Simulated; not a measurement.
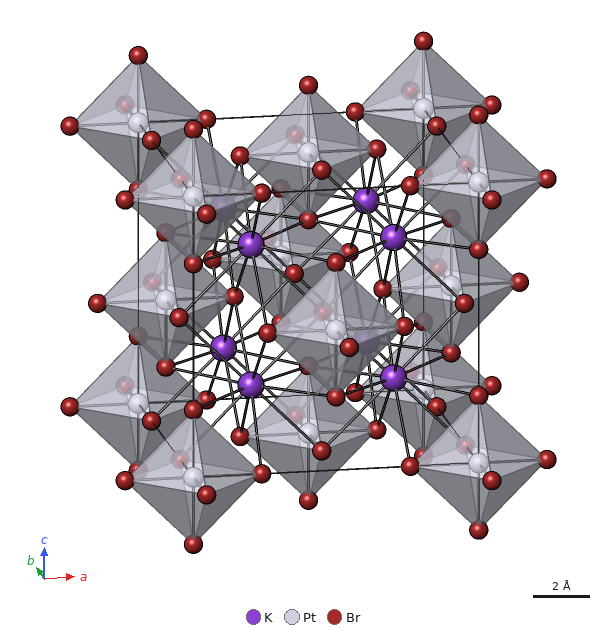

We look at a polyhedral model of the crystal slightly off an axis. The conventional unit cell is outlined; an atom on or near a face, edge or corner is repeated at each equivalent position. Some neighbours outside the box are added.

K$_{2}$PtBr$_{6}$, space group Fm-3m (No. 225), a = 10.380 Å, b = 10.380 Å, c = 10.380 Å, α = 90.00°, β = 90.00°, γ = 90.00°. The initial geometry was a structure type filled with these elements by a generator (whether the compound takes this form wasn't checked). Earlier steps of the study may have refined or changed the cell and positions. An electronic-structure calculation with the program was run on it.

This one geometry was computed with an electronic-structure code (DFT, plane waves, PAW) at four levels of theory: LDA, PBE with spin-orbit coupling, r2SCAN and PBE. It was relaxed beforehand with r2SCAN.

### Which level gives the highest pressure at this volume, and what does that say about its equilibrium volume?

Highest: PBE with spin-orbit coupling (1.2 GPa) and PBE (1.1 GPa), which points to the largest equilibrium volume. Lowest, with the smallest volume: LDA (-2.5 GPa). Levels within 0.5 GPa of each other can't be told apart.

### How does the band gap change with the level of theory?

LDA: a gap of 0.94 eV, indirect; PBE with spin-orbit coupling: a gap of 1.06 eV, indirect; PBE: a gap of 1.10 eV, indirect; r2SCAN: a gap of 1.34 eV, indirect.

### Collect the results in a table.

| level | cutoff (eV) | k-mesh of the run's cell | gap (eV) | pressure (GPa) |
| --- | --- | --- | --- | --- |
| LDA | 420 | 4×4×4 | 0.94 | -2.5 |
| PBE with spin-orbit coupling | 420 | 4×4×4 | 1.06 | 1.2 |
| r2SCAN | 500 | 4×4×4 | 1.34 | 0.0 |
| PBE | 420 | 4×4×4 | 1.10 | 1.1 |

Gaps are taken on the k-mesh or band path of each run.

Run times: 4 timed runs behind this (inputs of 9 atoms) needed 14 to 81 s of wall time each, on 4 threads of Intel Xeon at 2.5 GHz (Skylake/Cascade Lake). Among them: LDA single point, 14 s; PBE band structure, 31 s; r2SCAN single point, 40 s. Launch command: `dft run input.yaml --threads 4 --pin off --max-ram 7372MiB --backend cpu --events-out ev --progress --plain --runs-dir out`. The times give a sense of scale, and aren't a controlled comparison. The hosts were shared, so the times are rough. The program was a development build.
